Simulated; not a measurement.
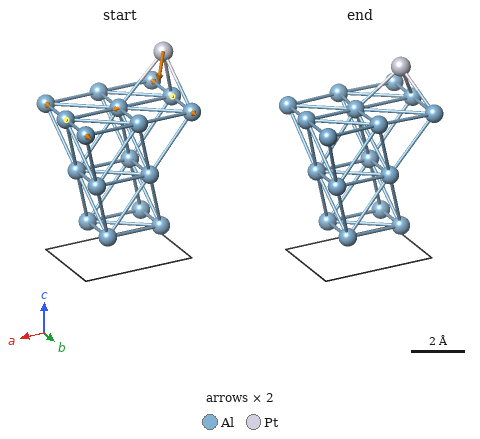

The structure of a slab of composition Al₁₂Pt before (left) and after (right) a constrained relaxation, at one scale. The orange arrows give the displacements, magnified 2 times.

Style: ball-and-stick. Shown: the cell of the calculation, outlined in the plane, without the vacuum, from a free direction.

It is Pt on Al(111), set down by a guess. The run was meant to prepare an end point of a later path (adatom hop) calculation, from a guessed geometry; whether the relaxed structure still is that end point isn't judged here. 4 atoms are held fixed.

Level of theory: DFT PBEsol, scalar-relativistic, plane waves, PAW.

Input
```yaml
crystal:
  lattice:
    - [5.727565, 0.0, 0.0]
    - [2.863782, 4.960217, 0.0]
    - [0.0, 0.0, 16.676537]
  atoms:
    - { symbol: Al, position: [0.1666667, 0.1666667, 0.0599645] }
    - { symbol: Al, position: [0.6666667, 0.1666667, 0.0599645] }
    - { symbol: Al, position: [0.1666667, 0.6666667, 0.0599645] }
    - { symbol: Al, position: [0.6666667, 0.6666667, 0.0599645] }
    - { symbol: Al, position: [-0.1666667, 0.3333333, 0.2001776] }
    - { symbol: Al, position: [0.3333333, 0.3333333, 0.2001776] }
    - { symbol: Al, position: [-0.1666667, 0.8333333, 0.2001776] }
    - { symbol: Al, position: [0.3333333, 0.8333333, 0.2001776] }
    - { symbol: Al, position: [0.0, 0.0, 0.3403906] }
    - { symbol: Al, position: [0.5, 0.0, 0.3403906] }
    - { symbol: Al, position: [0.0, 0.5, 0.3403906] }
    - { symbol: Al, position: [0.5, 0.5, 0.3403906] }
    - { symbol: Pt, position: [0.1469925, 0.6774514, 0.4657164] }
basis:
  ecutwfc: 420.0
kpoints:
  mp_grid: { grid: [3, 3, 1] }
hamiltonian:
  xc: pbesol
scf:
  occupations: { method: fermi_dirac, width: 0.05 }
  lower_state_search: "off"
relax:
  f_tol: 0.03
  max_steps: 60
  adjacent_minimum: "off"
  constraints: [{ sites: [0, 1, 2, 3] }]
```

Launched with:
```bash
dft run input.yaml --threads 1 --pin off --max-ram 3072MiB --backend cpu --events-out ev --progress --plain --runs-dir out
```

Describe what moved and what it gained.

Answer. The atom that moves furthest is Pt13 (0.59 Å at 9° to the normal (−c side)). Largest moves by element: Pt 0.59 Å, Al 0.13 Å. The cell doesn't change. Among the contacts that change: Al12–Pt13 2.727 → 2.361 Å, Al11–Pt13 2.639 → 2.360 Å, Al9–Pt13 2.633 → 2.360 Å, Al11–Al12 2.864 → 3.078 Å. Bond angles that change, for instance: Al11–Pt13–Al12 64.5° → 81.4°, Al9–Pt13–Al12 64.6° → 81.4°, Al9–Pt13–Al11 65.8° → 81.5°. After 5 geometry steps the energy has fallen by 1.222 eV per cell of the calculation. Largest force component left free by the constraints: 3.7 eV/Å at the start, 0.0047 eV/Å at the end. Cost: 46 s on 1 thread of Arm Neoverse V1, with other jobs on the host, peak memory 0.54 GiB.

Limits of the set-up: the periodic images lie only 5.7 Å apart, so the values are limited by the cell's size.
